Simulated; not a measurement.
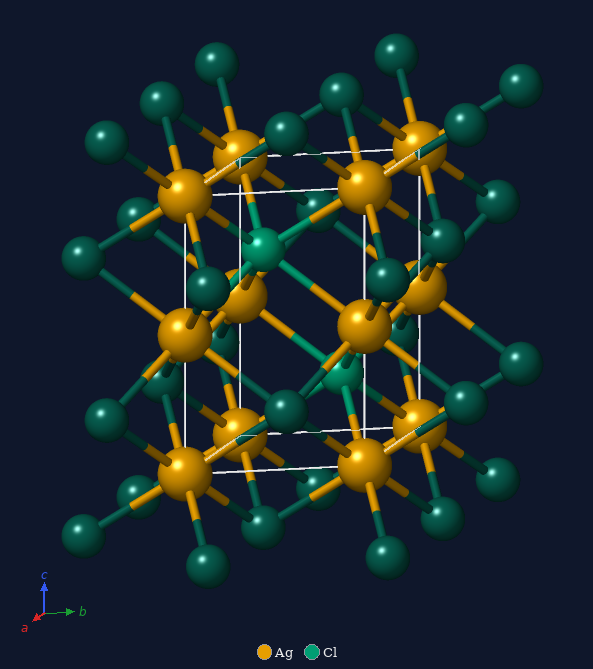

Drawn in the ball-and-stick manner and seen slightly off an axis. The unit cell is drawn as a box. Periodic images bonded to atoms of the box are shown as well, in fainter colours.

AgCl, a = 3.967 Å, b = 3.995 Å, c = 6.201 Å, α = 90.00°, β = 90.00°, γ = 119.77°. Strictly the space group is Cmcm (No. 63, within 0.01 Å). It is a distorted form of a primitive hexagonal structure, space group P6_3/mmc (No. 194) within 0.25 Å: nickel arsenide (NiAs) type. The cell started as a structure type filled with these elements by a generator (whether the compound takes this form wasn't checked). The cell was then strained or its atoms displaced on purpose. A calculation with the program used it as input.

This one geometry was computed with an electronic-structure code (DFT, plane waves, PAW) at three levels of theory: PBE, HSE06 and r2SCAN. It was relaxed with r2SCAN and then strained.

**Which level gives the highest pressure at this volume, and what does that say about its equilibrium volume?**

Highest: PBE (2.1 GPa) and HSE06 (1.8 GPa), which points to the largest equilibrium volume. Lowest, with the smallest volume: r2SCAN (0.5 GPa). Levels within 0.5 GPa of each other can't be told apart.

**How does the band gap change with the level of theory?**

PBE: a gap of 0.90 eV, direct; r2SCAN: a gap of 1.48 eV, direct; HSE06: a gap of 2.38 eV, direct.

**Collect the results in a table.**

| level | cutoff (eV) | k-mesh of the run's cell | gap (eV) | pressure (GPa) |
| --- | --- | --- | --- | --- |
| PBE | 420 | 12×12×4 | 0.90 | 2.1 |
| HSE06 | 420 | 6×6×4 | 2.38 | 1.8 |
| r2SCAN | 500 | 12×12×4 | 1.48 | 0.5 |

Gaps are taken on the k-mesh, the band path or extra points of each run.

Wall time of the runs with 4 atoms in the input: PBE single point, 4.6 s; r2SCAN single point, 12 s; HSE06 single point, 76 s. They ran on 4 threads (processor not recorded). This isn't a like-for-like benchmark. The program was a development build.
